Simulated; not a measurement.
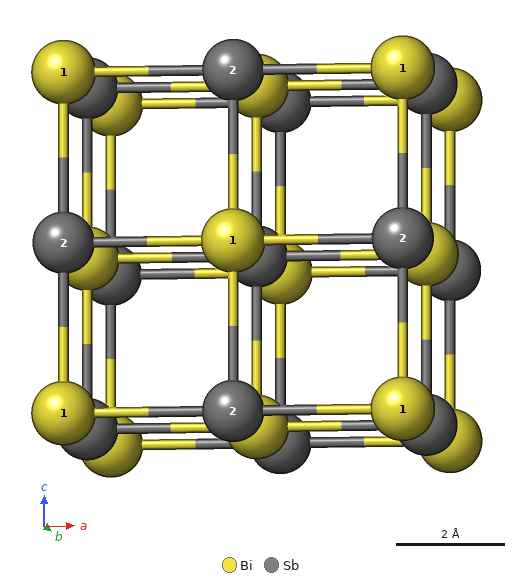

This is crystalline BiSb (a generated structure, set up in Fm-3m). A ball-and-stick model of the conventional cell (4 times the calculation's cell), seen from a free direction. Lengths and directions refer to the drawn axes.

The calculation used DFT, PBE, all-electron PAW with datasets made for the crystal, scalar-relativistic. Set-up: plane-wave cutoff 260 eV; k-point mesh 10 × 10 × 10; occupations fermi dirac; smearing width 0.05 eV; no spin polarisation.

The variant: All lengths are scaled by +1.6 % (volume +5.0 %), the atoms keeping their fractional coordinates. No relaxation follows.

### What does the calculation give for the changed structure?

The energy rises by 11.3 meV per atom. Pressure: 0.1 GPa before, −2.2 GPa after. All forces vanish by symmetry. Among the bonded contacts that change: Bi–Sb 3.197 → 3.249 Å. The space group stays Fm-3m (No. 225).

The changed structure in the same view:

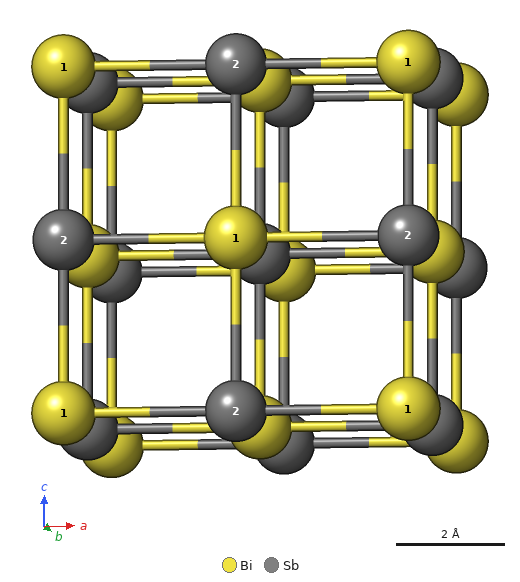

Of two timed runs behind this (inputs of 2 atoms), the shorter took 9 s of wall time and the longer 11 s, on one thread (processor not recorded). The program was a development build.
